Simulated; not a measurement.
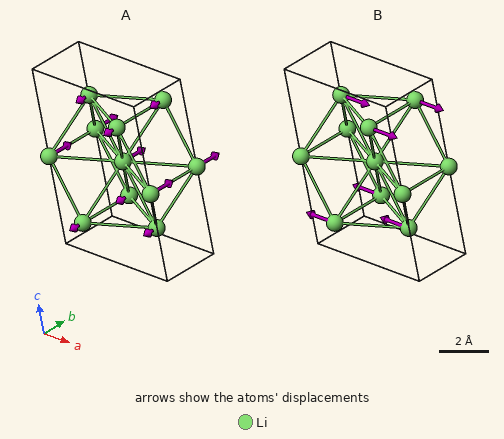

Modes of a crystal of Li (a generated structure), space group C2/m (No. 12), at the zone centre. The purple arrows are the displacements of the atoms (eigenvector over the root of the mass), of arbitrary overall length and sign. The picture is a ball-and-stick view of the conventional cell (2 times the calculation's cell), seen from a free direction. Lengths and directions refer to the drawn axes.

Theory: DFT PBE, scalar-relativistic, plane waves, PAW.

The frequencies depend somewhat on the k-mesh and the smearing.

Which are infrared-active and which Raman-active?

A is A_u, infrared-active by symmetry (106 cm⁻¹). B is A_g, Raman-active by symmetry (107 cm⁻¹). The crystal has a centre of inversion, so no mode is both. In a metal the free carriers screen the infrared response.

Timing: the PBE phonon run behind this needed 3.4 min of wall time on one thread of AMD EPYC (Zen 3), with a peak memory of 1.1 GiB. The host was shared with other jobs. The program was a development build.
